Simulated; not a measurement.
Run report: Si₄₈C₄₇ (charge +1), geometry relaxation (part 3 of 3)

Continued. System: Si₄₈C₄₇ (defect cell, 95 atoms in the cell, total charge +1). Method: DFT, PBEsol, PAW, plane waves; cutoff 420 eV, 1×1×1 k-mesh, Fermi–Dirac smearing of 0.01 eV.

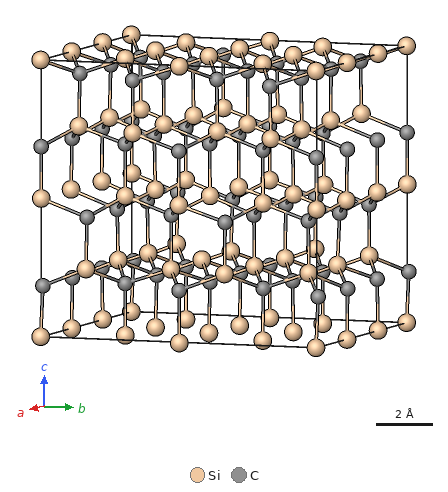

The input geometry (ball-and-stick view of the cell of the calculation, seen slightly off an axis).

What the program printed, continued
```
  k-point 0 ↑: bands = ["-5.8254", "-5.2981", "-5.2270", "-5.1078", "-4.7038", "-4.6006", "-4.5257", "-4.2544", "-4.0784", "-4.0130", ... 75 levels left out ..., "3.8600", "3.9506", "3.9698", "4.0653", "4.1173", "4.1649", "4.2421", "4.2691", "4.3136", "4.3396", "4.5656", "4.6157", "4.7493", "4.7980", "4.8873", "4.9039", "5.0063", "5.0619", "5.1320", "5.3073", "5.3376", "5.3832", "5.4154", "5.4473", "5.5222", "5.5817", "5.5849", "5.6188", "5.6656",
      "5.6858", "5.7395", "5.7584", "5.8271", "5.8453", "5.8713", "5.9093", "5.9226", "5.9739", "6.0583", "6.0882", "6.1479", "6.1923", "6.2727", "6.3133", "6.3258", "6.3820", "6.4522", "6.5290", "6.5822", "6.6315", "6.6504", "6.6742", "6.6931", "6.7547", "6.7663", "6.8426", "6.8901", "6.9337", "7.0462", "7.0632", "7.0904", "7.1194", "7.1583", "7.1940", "7.2259", "7.2613", "7.3136", "7.3364", "7.3667",
      "7.4206", "7.4500", "7.4654", "7.5071", "7.5221", "7.5714", "7.5923", "7.6026", "7.6428", "7.6846", "7.6937", "7.7460", "7.7662", "7.8228", "7.8735", "7.9141", "7.9472", "7.9814", "8.0302", "8.0702", "8.0963", "8.1693", "8.2087", "8.2620", "8.2809", "8.3773", "8.4387", "8.5322", "8.5885", "8.6556", "8.7356", "8.7836", "8.8152", "8.9887", "9.1802", "10.7739", "11.3139", "11.3370", "12.0298", "12.1588",
      "12.2769", "12.3862", "12.5362", "12.7065", "12.8867", "12.9710", "13.0742", "13.0865", "13.1643", "13.1956", "13.2426", "13.2646", "13.4164", "13.4558", "13.6141", "13.6433", "13.8224", "13.8618", "14.0144", "14.0976", "14.2080", "14.3061", "14.3189", "14.3615", "14.3919", "14.4523", "14.4852", "14.5244", "14.5629", "14.6077", "14.6656", "14.8135", "14.8578", "14.8809", "15.0401", "15.0832", "15.1251", "15.2085", "15.2422", "15.2850",
      "15.3283", "15.3501", "15.4180", "15.4817", "15.5691", "15.6006", "15.6222", "15.6450", "15.6630", "15.7006", "15.7269", "15.7475", "15.8187", "15.8421", "15.9028", "15.9915", "16.0334", "16.0875", "16.1961", "16.2376", "16.2627", "16.3190", "16.3784", "16.4180", "16.4663", "16.4804", "16.5163", "16.5648", "16.5824", "16.6011", "16.7014", "16.7284", "16.7930", "16.8170", "16.8532", "16.8834", "16.9185", "16.9446", "16.9605", "16.9861",
      "17.0583", "17.0915", "17.1443", "17.1627", "17.2143", "17.2260", "17.2982", "17.3181", "17.3366", "17.3584", "17.3804"]
  k-point 0 ↓: bands = ["-5.8157", "-5.2902", "-5.2171", "-5.0963", "-4.6946", "-4.5914", "-4.5123", "-4.2458", "-4.0676", "-4.0043", ... 75 levels left out ..., "3.8681", "3.9624", "3.9834", "4.0732", "4.1280", "4.1740", "4.2502", "4.2829", "4.3269", "4.3594", "4.5804", "4.6366", "4.7581", "4.8085", "4.8996", "4.9181", "5.0203", "5.0731", "5.1487", "5.3227", "5.3575", "5.3916", "5.4238", "5.4574", "5.5327", "5.5903", "5.5934", "5.6315", "5.6734",
      "5.6961", "5.7481", "5.7685", "5.8376", "5.8546", "5.8793", "5.9200", "5.9314", "5.9821", "6.0681", "6.1034", "6.1619", "6.2070", "6.2834", "6.3252", "6.3428", "6.3967", "6.4651", "6.5397", "6.5906", "6.6414", "6.6595", "6.6844", "6.7044", "6.7612", "6.7794", "6.8546", "6.9001", "6.9464", "7.0538", "7.0731", "7.1016", "7.1259", "7.1709", "7.2035", "7.2395", "7.2735", "7.3257", "7.3455", "7.3772",
      "7.4352", "7.4580", "7.4742", "7.5157", "7.5333", "7.5808", "7.6028", "7.6164", "7.6528", "7.6924", "7.7003", "7.7533", "7.7762", "7.8327", "7.8850", "7.9244", "7.9637", "7.9940", "8.0391", "8.0771", "8.1280", "8.1793", "8.2184", "8.2695", "8.2962", "8.3919", "8.4489", "8.5425", "8.6101", "8.6714", "8.7535", "8.7956", "8.8297", "8.9964", "9.1877", "11.1721", "11.4357", "11.4729", "12.0545", "12.1758",
      "12.3064", "12.4157", "12.5643", "12.7309", "12.9051", "12.9886", "13.0973", "13.1098", "13.1823", "13.2209", "13.2678", "13.3012", "13.4448", "13.4960", "13.6300", "13.6641", "13.8520", "13.8783", "14.0339", "14.1171", "14.2279", "14.3218", "14.3375", "14.3778", "14.4106", "14.4720", "14.5012", "14.5444", "14.5811", "14.6320", "14.6902", "14.8327", "14.8769", "14.8968", "15.0540", "15.0961", "15.1458", "15.2269", "15.2551", "15.2967",
      "15.3495", "15.3677", "15.4348", "15.4985", "15.5905", "15.6151", "15.6394", "15.6654", "15.6773", "15.7161", "15.7427", "15.7626", "15.8305", "15.8582", "15.9189", "16.0106", "16.0470", "16.1053", "16.2110", "16.2530", "16.2747", "16.3400", "16.3906", "16.4326", "16.4830", "16.4932", "16.5351", "16.5798", "16.6029", "16.6168", "16.7223", "16.7430", "16.8037", "16.8305", "16.8666", "16.8974", "16.9305", "16.9610", "16.9784", "17.0029",
      "17.0769", "17.1050", "17.1607", "17.1799", "17.2343", "17.2485", "17.3106", "17.3306", "17.3494", "17.3713", "17.3952"]
--- Relaxed structure (13 steps of the walk, 10 accepted, 0 SCFs on fresh bases) ---
  F+E_penalty+E_count = -41457.77424325 eV   max|allowed force component| = 1.756e-2 eV/Å
  atoms:
    - { symbol: Si, position: [0.00039734694684201693, 0.0006383564154042729, 0.4998932820922545] }
    - { symbol: Si, position: [0.3338165768235047, 0.00047101809024648603, 0.499506581868952] }
    - { symbol: Si, position: [0.16666639563756902, 0.2505578863713565, 0.5005293926775644] }
    - { symbol: Si, position: [-0.00012648323087870275, 0.5020542089258174, 0.5016814951979603] }
    - { symbol: Si, position: [0.6664086868558491, 1.0008536960158618, 0.4995006358533861] }
    - { symbol: Si, position: [0.5000835802317106, 0.24961064015394974, 0.4953388740957862] }
    - { symbol: Si, position: [0.33228328932974044, 0.5054246121354543, 0.5064028519850333] }
    - { symbol: Si, position: [0.1665193622418966, 0.750543747960651, 0.5007354029695653] }
    - { symbol: Si, position: [0.833822412057235, 0.25037503461577865, 0.5003837340304977] }
    - { symbol: Si, position: [0.668027702387825, 0.5053288210673724, 0.50735138840655] }
    - { symbol: Si, position: [0.5004144381553361, 0.752118406876536, 0.5008483682113978] }
    - { symbol: Si, position: [0.8339112849502271, 0.7510234390346155, 0.5009134857972359] }
    - { symbol: Si, position: [1.0001600114529918, 0.16636705752446282, 0.24949512753513206] }
    - { symbol: Si, position: [0.33252214796105184, 0.16526207949215702, 0.247553030676199] }
    - { symbol: Si, position: [0.16687454754851108, 0.4160993673726589, 0.2505734484352085] }
    - { symbol: Si, position: [1.0000351682323898, 0.6664005049490298, 0.25018032632164544] }
    - { symbol: Si, position: [0.6675721020175828, 0.16541624188937176, 0.2474019697481945] }
    - { symbol: Si, position: [0.4992891980820544, 0.40963547136242295, 0.24436299624711946] }
    - { symbol: Si, position: [0.3340707873430696, 0.6663876286067592, 0.24972287540362317] }
    - { symbol: Si, position: [0.1667449963825958, 0.9161423350349582, 0.2492917761006457] }
    - { symbol: Si, position: [0.8329596493334235, 0.415864445584267, 0.25064071145015815] }
    - { symbol: Si, position: [0.6660992725117595, 0.6663064657017387, 0.25012031929501133] }
    - { symbol: Si, position: [0.5000948903350784, 0.9166905413899243, 0.24929684870157032] }
    - { symbol: Si, position: [0.8334478511285386, 0.9163114686250358, 0.24938857904032244] }
    - { symbol: Si, position: [0.16654221572070332, 0.08396436470976208, 0.7499213879556139] }
    - { symbol: Si, position: [1.0000994356205983, 0.3338160979711906, 0.7504991699686556] }
    - { symbol: Si, position: [0.5001500088060907, 0.08409003904159001, 0.7470226541227187] }
    - { symbol: Si, position: [0.33273826516486243, 0.3339148860160878, 0.7501321325075645] }
    - { symbol: Si, position: [0.16585289184221388, 0.5846467074747772, 0.7515996520799637] }
    - { symbol: Si, position: [1.000202733350769, 0.8343058969976921, 0.7505438469306922] }
    - { symbol: Si, position: [0.8337445477716713, 0.08394335574878317, 0.7498620369161186] }
    - { symbol: Si, position: [0.6675835366371197, 0.3339907517780124, 0.7502767567015572] }
    - { symbol: Si, position: [0.5002630525542037, 0.5852144329658187, 0.752641598402796] }
    - { symbol: Si, position: [0.33348920586325004, 0.834412464573343, 0.7502614302073576] }
    - { symbol: Si, position: [0.8347076979507934, 0.5849067583429766, 0.752388797258205] }
    - { symbol: Si, position: [0.666832845414849, 0.8344794578175717, 0.7503367321999486] }
    - { symbol: Si, position: [0.00011759624794094145, 1.0000690652412414, 0.999763915200448] }
    - { symbol: Si, position: [0.33335410719231945, 0.00014625238732291618, -0.001361456610776809] }
    - { symbol: Si, position: [0.16652425066884546, 0.24998225486142217, 0.9995062657306648] }
    - { symbol: Si, position: [1.0000987517520936, 0.4996967278683581, 1.0013192066487917] }
    - { symbol: Si, position: [0.6668161265840018, 0.00016855942365120148, 0.9986554917809422] }
    - { symbol: Si, position: [0.5000446445189857, 0.2489571024479817, 0.9968896599503866] }
    - { symbol: Si, position: [0.3338749515544644, 0.4995671161543536, 1.0001710865496976] }
    - { symbol: Si, position: [0.1668169458404841, 0.7502405256913152, 0.0003671426691075227] }
    - { symbol: Si, position: [0.8336721052184443, 0.24990235752377737, 0.9995255540883199] }
    - { symbol: Si, position: [0.666022209721838, 0.49950353565653893, 0.000673367543277649] }
    - { symbol: Si, position: [0.5001236936688405, 0.7507120039438601, 0.00034666315642781887] }
    - { symbol: Si, position: [0.833425924928962, 0.750344773691616, 0.0006402032533784522] }
    - { symbol: C, position: [0.0001663662472329633, -0.00032692690316256064, 0.18721664441432387] }
    - { symbol: C, position: [0.33333874311571227, -0.0008575504898816589, 0.186303563725589] }
    - { symbol: C, position: [0.16671505809776793, 0.24995006377548604, 0.18704294321025372] }
    - { symbol: C, position: [5.756356460191648e-7, 0.4992522527675464, 0.18907008326021194] }
    - { symbol: C, position: [0.6669136910895449, -0.000822824992604946, 0.18631581509753148] }
    - { symbol: C, position: [0.5000582806244748, 0.24529608053677554, 0.18316040122495378] }
    - { symbol: C, position: [0.33376881909801515, 0.4988861498924753, 0.1892726226759311] }
    - { symbol: C, position: [0.16704702626170922, 0.7492214214525637, 0.18779965504645815] }
    - { symbol: C, position: [0.8336291084011697, 0.24982430787456103, 0.1869715491637463] }
    - { symbol: C, position: [0.6658083396162282, 0.49859536726985104, 0.19014522634644687] }
    - { symbol: C, position: [0.5001725358729507, 0.7498108215372384, 0.18770187414774156] }
    - { symbol: C, position: [0.8331793991028676, 0.7492411723427983, 0.188056770363389] }
    - { symbol: C, position: [1.0001534430013954, 1.0006154753455319, 0.6871108389202291] }
    - { symbol: C, position: [0.33317239881154026, 0.0011403283241567443, 0.6862620620043023] }
    - { symbol: C, position: [0.1666856095694144, 0.2507043806367079, 0.6872899027925679] }
    - { symbol: C, position: [0.00010087392381903559, 0.5007020729081445, 0.6882963010564719] }
    - { symbol: C, position: [0.6669717909438472, 0.0011866813542072176, 0.6862498230246336] }
    - { symbol: C, position: [0.5000931144625135, 0.25392682247273124, 0.6828152176275687] }
    - { symbol: C, position: [0.3339136042092103, 0.5011519693135794, 0.6904622781700679] }
    - { symbol: C, position: [0.16690741706161705, 0.7506830231423726, 0.6877570893571614] }
    - { symbol: C, position: [0.8333912211144341, 0.25069515843238377, 0.687248897852715] }
    - { symbol: C, position: [0.667155259472756, 0.5015124182114474, 0.691510448907715] }
    - { symbol: C, position: [0.5001225643434664, 0.7509820681222055, 0.6878233472545708] }
    - { symbol: C, position: [0.83341496034333, 0.750772824235207, 0.6879753739665826] }
    - { symbol: C, position: [1.000442615116148, 0.16769134444547673, 0.437757527736165] }
    - { symbol: C, position: [0.33308325948030104, 0.1687266108575258, 0.43576360317676205] }
    - { symbol: C, position: [0.17070880144736425, 0.41768723461820795, 0.4390815266150937] }
    - { symbol: C, position: [1.0002039037725567, 0.6673771891553492, 0.4383526978500711] }
    - { symbol: C, position: [0.667052707152446, 0.16919714987651135, 0.43553853814688603] }
    - { symbol: C, position: [0.33553107288481715, 0.6672311857555494, 0.4377719774803857] }
    - { symbol: C, position: [0.1674289649386695, 0.9170901539818945, 0.43746785085795337] }
    - { symbol: C, position: [0.8300469754674988, 0.41672085843132034, 0.43865916352088125] }
    - { symbol: C, position: [0.6655071786376383, 0.6675731337107351, 0.4381421917871037] }
    - { symbol: C, position: [0.5002342799732137, 0.9179101395719523, 0.4374443080018847] }
    - { symbol: C, position: [0.8331885448485153, 0.917907758867524, 0.4375344239241164] }
    - { symbol: C, position: [0.16665589330233013, 0.08351801611566392, 0.9376289266510017] }
    - { symbol: C, position: [1.0000742274197645, 0.33362070968730556, 0.9380959982263846] }
    - { symbol: C, position: [0.5000763438337076, 0.08317137170520257, 0.9348308785858968] }
    - { symbol: C, position: [0.3335727239272307, 0.33324650563191915, 0.9375021936672481] }
    - { symbol: C, position: [0.16674445596089338, 0.5832599746464933, 0.9394036786432528] }
    - { symbol: C, position: [0.00012548617515098945, 0.8333294848265292, 0.9383378675091627] }
    - { symbol: C, position: [0.833579542596973, 0.0834711242066216, 0.9375913918033928] }
    - { symbol: C, position: [0.6666227884441437, 0.3332174430545427, 0.9377264581390796] }
    - { symbol: C, position: [0.5000721921279992, 0.5837535767915637, 0.9397527500086515] }
    - { symbol: C, position: [0.33336619598395184, 0.8334130347204743, 0.9379039830333905] }
    - { symbol: C, position: [0.8335395925130608, 0.5834298757484739, 0.9401645788164613] }
    - { symbol: C, position: [0.6668850942647148, 0.8334436025059617, 0.9380009588547343] }
--- Löwdin populations: 95 sites ---
  site symbol       q [e]    m [muB]
     0     Si      2.9416     0.0012
     1     Si      2.9390     0.0042
     2     Si      2.9401     0.0016
     3     Si      2.9477     0.0044
     4     Si      2.9410     0.0036
     5     Si      3.1321     0.0284
     6     Si      3.1489     0.1190
     7     Si      2.9391     0.0057
     8     Si      2.9374     0.0010
     9     Si      3.1668     0.1654
    10     Si      2.9343     0.0029
    11     Si      2.9406     0.0057
    12     Si      2.9529     0.0000
    13     Si      2.9461     0.0037
    14     Si      2.9518     0.0018
    15     Si      2.9519     0.0007
    16     Si      2.9452     0.0033
    17     Si      3.2470     0.3181
    18     Si      2.9460     0.0009
    19     Si      2.9531     0.0001
    20     Si      2.9497     0.0031
    21     Si      2.9466     0.0008
    22     Si      2.9504     0.0005
    23     Si      2.9528     0.0001
    24     Si      2.9521     0.0000
    25     Si      2.9519     0.0008
    26     Si      2.9560     0.0025
    27     Si      2.9475     0.0003
    28     Si      2.9494     0.0102
    29     Si      2.9525     0.0003
    30     Si      2.9523     0.0003
    31     Si      2.9483     0.0011
    32     Si      2.9436     0.0041
    33     Si      2.9525     0.0008
    34     Si      2.9488     0.0094
    35     Si      2.9527     0.0010
    36     Si      2.9394     0.0002
    37     Si      2.9389     0.0002
    38     Si      2.9389     0.0007
    39     Si      2.9397     0.0015
    40     Si      2.9387     0.0000
    41     Si      2.9341     0.0151
    42     Si      2.9383     0.0078
    43     Si      2.9395     0.0012
    44     Si      2.9387     0.0008
    45     Si      2.9411     0.0084
    46     Si      2.9380     0.0010
    47     Si      2.9393     0.0016
    48      C      4.9577     0.0001
    49      C      4.9588    -0.0005
    50      C      4.9599     0.0016
    51      C      4.9581     0.0013
    52      C      4.9586    -0.0006
    53      C      4.9467     0.0340
    54      C      4.9351     0.0107
    55      C      4.9579     0.0010
    56      C      4.9603     0.0010
    57      C      4.9339     0.0060
    58      C      4.9603     0.0020
    59      C      4.9578     0.0007
    60      C      4.9576     0.0001
    61      C      4.9577     0.0008
    62      C      4.9606     0.0011
    63      C      4.9583     0.0007
    64      C      4.9579     0.0012
    65      C      4.9345     0.0064
    66      C      4.9478     0.0158
    67      C      4.9577     0.0004
    68      C      4.9602     0.0010
    69      C      4.9486     0.0240
    70      C      4.9603     0.0016
    71      C      4.9580     0.0008
    72      C      4.9668     0.0019
    73      C      4.9481     0.0094
    74      C      4.9366     0.0020
    75      C      4.9668    -0.0004
    76      C      4.9478     0.0061
    77      C      4.9481     0.0073
    78      C      4.9620     0.0053
    79      C      4.9365    -0.0012
    80      C      4.9468     0.0114
    81      C      4.9708    -0.0001
    82      C      4.9603     0.0058
    83      C      4.9691     0.0002
    84      C      4.9693     0.0002
    85      C      4.9663     0.0125
    86      C      4.9705     0.0006
    87      C      4.9654     0.0117
    88      C      4.9684     0.0001
    89      C      4.9692     0.0001
    90      C      4.9699    -0.0002
    91      C      4.9703    -0.0005
    92      C      4.9688     0.0003
    93      C      4.9650     0.0147
    94      C      4.9688    -0.0002
  spilling = 0.009789 (of n_electrons = 379.000000)
```

Key numbers

- outcome: converged
- electrons treated: 379
- free energy: −41457.7742 eV
- Fermi energy: 10.973 eV
- net moment of the cell: 1.00 μB
- largest force (length of the vector) at the end: 0.021 eV/Å
- hardware: 1 × NVIDIA GB300 Max-Q, 32 threads of Arm Neoverse-V2, 180 GiB of memory available, shared host
- wall time: 18 s (CPU time 56 s)
- peak memory: 2 GiB

The k-point mesh may be coarse for a cell of this size, so the results may not be converged.
